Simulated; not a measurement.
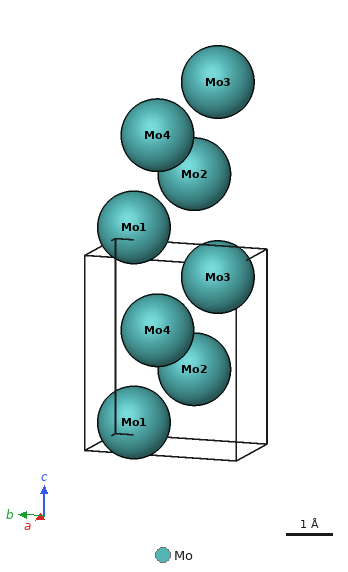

Solid Mo (built on the alpha-gallium_64 type) (coarse preliminary run), before the relaxation. A spheres-only model of the cell of the calculation, repeated 1 × 1 × 2 with one cell outlined, seen from a free direction.

Case: alpha-gallium type (Cmce, No. 64).

All numbers below come from DFT PBEsol, scalar-relativistic, plane waves, PAW.

Input file:
```yaml
crystal:
  lattice:
    - [2.1447590161, -3.6349687911, 0.0]
    - [2.1447590161, 3.6349687911, 0.0]
    - [0.0, 0.0, 4.2952238224]
  atoms:
    - { symbol: Mo, position: [0.1525, 0.8475, 0.0785] }
    - { symbol: Mo, position: [0.6525, 0.3475, 0.4215] }
    - { symbol: Mo, position: [0.8475, 0.1525, 0.9215] }
    - { symbol: Mo, position: [0.3475, 0.6525, 0.5785] }
basis:
  ecutwfc: 420
kpoints:
  mp_grid: { grid: [6, 6, 4] }
hamiltonian:
  xc: pbesol
scf:
  occupations: { method: gaussian, width: 0.1 }
  lower_state_search: "off"
output:
  forces: true
  stress: true
  eigenvalues: true
relax:
  adjacent_minimum: "off"
  f_tol: 0.04
  max_steps: 70
  cell: { stress_tol: 0.4 }
```

Question: Predict the outcome.

Answer: The largest moves relative to the cell, 0.35 Å, are those of Mo1, Mo2, Mo3 and Mo4. Mo3 goes roughly along +c. The volume changes by +7.0 %, with a = b 4.221 → 4.337 Å (+2.8 %), c 4.295 → 4.371 Å (+1.8 %), γ 118.9° → 119.4°. Among the contacts that change: Mo1–Mo2 2.602 → 3.093 Å, Mo1–Mo3 2.658 → 2.567 Å, Mo1–Mo3 (another image) 2.318 → 2.403 Å, Mo1–Mo4 2.573 → 2.564 Å. Among the angles between lasting bonds that change: Mo3–Mo1–Mo4 140.3° → 121.5°, Mo3–Mo1–Mo4 106.5° → 121.5°, Mo3–Mo1–Mo4 59.6° → 74.1°. The space group (tolerance 0.01 Å) goes from Cmce (No. 64) to Fmmm (No. 69). After 9 accepted moves (11 points after the start) the energy has fallen by 268 meV per atom. The largest force component goes from 0.88 to 0.028 eV/Å. The pressure goes from 17.80 to −0.03 GPa. The line search rejected the trial step at point 7 of the run, counted from 0. The SCF was repeated once at an unchanged geometry on a basis and grid sized afresh for the cell, which shifted the energy by 0.2 meV per atom at most. The run took about 29 core-seconds on a shared host.

History of the run:

```json
{"step": "0", "E − E(0), meV/atom": "0.00", "largest force component, eV/Å": "0.8767", "pressure, GPa": "17.80", "volume, Å³/atom": "16.743", "note": ""}
{"step": "1", "E − E(0), meV/atom": "-135.90", "largest force component, eV/Å": "0.6815", "pressure, GPa": "-1.62", "volume, Å³/atom": "18.216", "note": ""}
{"step": "2", "E − E(0), meV/atom": "-208.75", "largest force component, eV/Å": "0.2092", "pressure, GPa": "-3.43", "volume, Å³/atom": "18.040", "note": ""}
{"step": "3", "E − E(0), meV/atom": "-215.88", "largest force component, eV/Å": "0.0676", "pressure, GPa": "-0.81", "volume, Å³/atom": "17.713", "note": ""}
{"step": "4", "E − E(0), meV/atom": "-223.60", "largest force component, eV/Å": "0.1379", "pressure, GPa": "-0.39", "volume, Å³/atom": "17.745", "note": ""}
{"step": "5", "E − E(0), meV/atom": "-228.88", "largest force component, eV/Å": "0.2460", "pressure, GPa": "1.28", "volume, Å³/atom": "17.678", "note": ""}
{"step": "6", "E − E(0), meV/atom": "-260.25", "largest force component, eV/Å": "0.1984", "pressure, GPa": "-1.42", "volume, Å³/atom": "17.967", "note": ""}
{"step": "7", "E − E(0), meV/atom": "-238.03", "largest force component, eV/Å": "0.5376", "pressure, GPa": "1.66", "volume, Å³/atom": "17.947", "note": "rejected"}
{"step": "8", "E − E(0), meV/atom": "-266.22", "largest force component, eV/Å": "0.0372", "pressure, GPa": "-0.30", "volume, Å³/atom": "17.909", "note": ""}
{"step": "9", "E − E(0), meV/atom": "-267.14", "largest force component, eV/Å": "0.0721", "pressure, GPa": "0.55", "volume, Å³/atom": "17.896", "note": ""}
{"step": "10", "E − E(0), meV/atom": "-267.62", "largest force component, eV/Å": "0.0282", "pressure, GPa": "-0.03", "volume, Å³/atom": "17.912", "note": ""}
{"step": "11", "E − E(0), meV/atom": "-267.79", "largest force component, eV/Å": "0.0283", "pressure, GPa": "-0.03", "volume, Å³/atom": "17.912", "note": "same geometry, new basis"}
```

The structure at the end:

```xyz
4
Lattice="2.1892 -3.7437 0.0000 2.1892 3.7437 0.0000 0.0000 0.0000 4.3711" Properties=species:S:1:pos:R:3 pbc="T T T"
Mo    2.1892    2.5423    4.3711
Mo    2.1892   -1.2013    2.1856
Mo    2.1892   -2.5423    0.0000
Mo    2.1892    1.2013    2.1856
```

The end point in the same view:

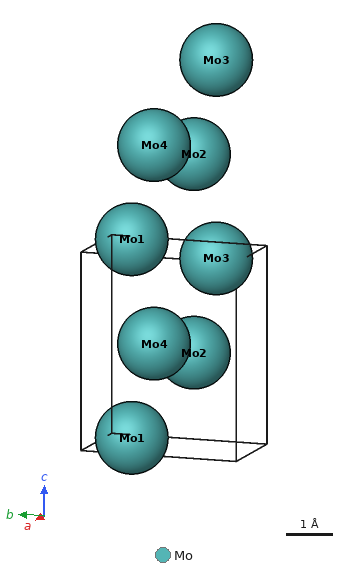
